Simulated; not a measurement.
# SnO₂: what the fields show

```cif
data_structure
_symmetry_space_group_name_H-M 'P 1'
_symmetry_Int_Tables_number 1
_cell_length_a 3.1986
_cell_length_b 3.1986
_cell_length_c 8.6350
_cell_angle_alpha 90.000
_cell_angle_beta 90.000
_cell_angle_gamma 120.000
_cell_volume 76.51
loop_
_atom_site_label
_atom_site_type_symbol
_atom_site_fract_x
_atom_site_fract_y
_atom_site_fract_z
_atom_site_occupancy
Sn1 Sn 0.33333 0.66667 0.62451 1
Sn2 Sn 0.66667 0.33333 0.12451 1
O1 O 0.66667 0.33333 0.73873 1
O2 O 0.33333 0.66667 0.23873 1
O3 O 0.00000 0.00000 0.01176 1
O4 O 0.00000 0.00000 0.51176 1
```

Space group P6₃mc; a cell that goes back to a database of computed crystals (as listed there, or changed since), not necessarily the ambient phase; started from the SnS2-186 prototype, which need not be the ambient phase.

Level of theory: DFT, r2SCAN+rVV10, plane waves, PAW.

In a PAW calculation such maps are meaningful between the atoms, not at the nuclei.

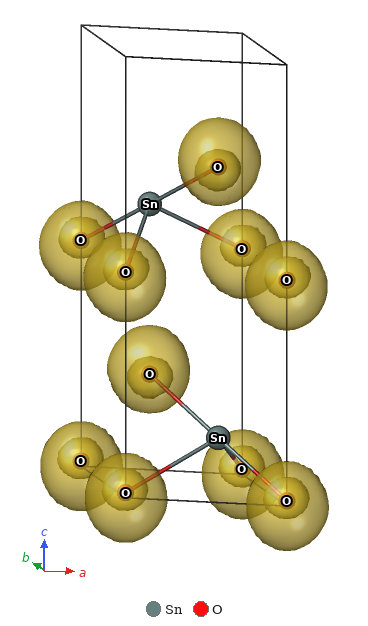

Figure 1. Isosurface of the ELF at 0.75 (yellow), seen slightly off an axis. Core shells and regions of very low density are left out. Sticks mark near contacts.

Where are the electrons localised?

The surface consists of four regions wrapped around O (the valence shell of each), counted in one cell of 6 atoms. Regions shared between cells count once. Profiles from the grid: Sn–O (2.09 Å): the ELF peaks at about 0.80 in the valence shell of O, 0.6 Å from its nucleus, and is about 0.25 at the midpoint; no localised pair shows between them.

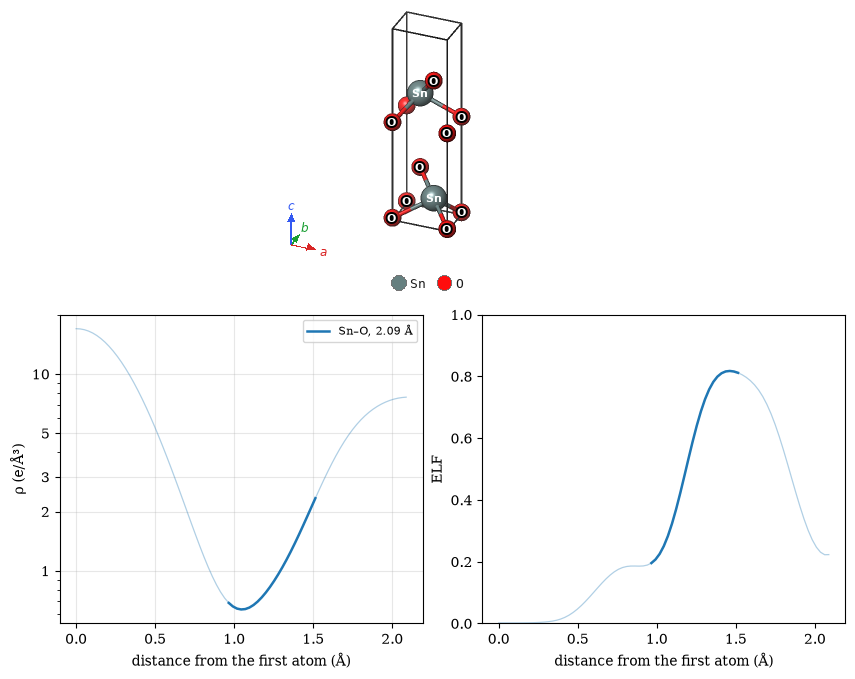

Figure 2. Valence electron density and electron localisation function along straight lines between neighbouring atoms. Thin, pale parts lie inside the atomic spheres. The structure is drawn too.

What can be read from the curves?

Sn–O (2.09 Å): ρ at the midpoint is about 0.64 e/Å³; the ELF peaks at about 0.80 in the valence shell of O, 0.6 Å from its nucleus, and is about 0.25 at the midpoint; no localised pair shows between them.

Does the calculation give a band gap?

It is gapped, with a Kohn–Sham gap of 2.4 eV on the k-point mesh (the band edges may lie off the mesh, which would make the gap smaller).

Timing: the r2SCAN+rVV10 single point behind this (6 atoms in its input) took 44 s on 2 threads of Intel Xeon at 2.5 GHz (Skylake/Cascade Lake), with a peak memory of 0.63 GiB. The command was `dft run input.yaml --threads 2 --pin off --max-ram 2211MiB --backend cpu --events-out ev --progress --plain --runs-dir out`. The host was shared, so the time is rough. The program was a development build.
